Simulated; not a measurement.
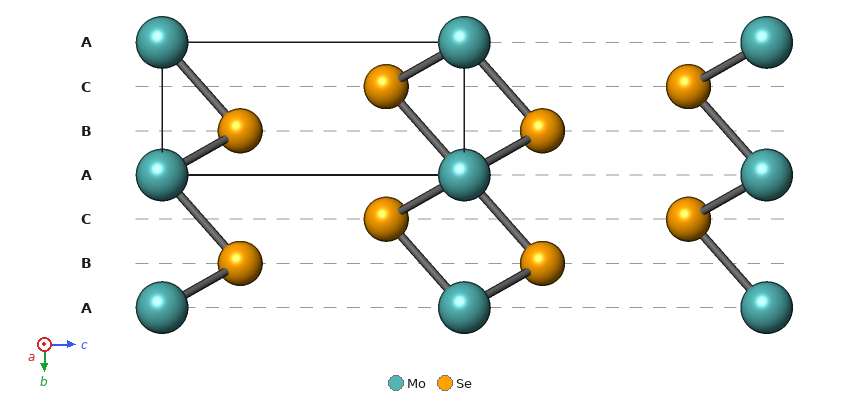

Projection along an edge of the hexagonal mesh, stacking direction c to the right. The dashed lines mark the three columns A (0, 0), B (1/3, 2/3) and C (2/3, 1/3). The sequence starts with the first layer at or above the cell's origin.

System MoSe2 (space group P-3m1, No. 164); source of the atomic positions: the input geometry of an electronic-structure calculation (not necessarily at equilibrium); the starting structure was generated, so it need not be a known form of this composition.

Read off the stacking sequence over one period.

Answer. Mo(A) – Se(B) – Se(C) (three layers in 6.52 Å).

How are the Se layers alone stacked?

Answer. Se layers alone: BC, the hexagonal close-packed type.

Which positions between or in the Se layers do the other atoms fill?

Answer. Mo: one octahedral site in each hexagonal cell. One of the two gaps between Se layers is empty, 3.15 Å wide.

What short polytype symbol fits?

Answer. Polytype symbol 1T, the symbol of a layered MX2 polytype (number of slabs in the repeat and lattice).

Run time: the PBEsol single point behind this (3 atoms in its input) took 1.4 s of wall time on 4 threads of Arm Neoverse N1, with a peak memory of 0.36 GiB. The host was shared, so the time is rough. The program was a development build.
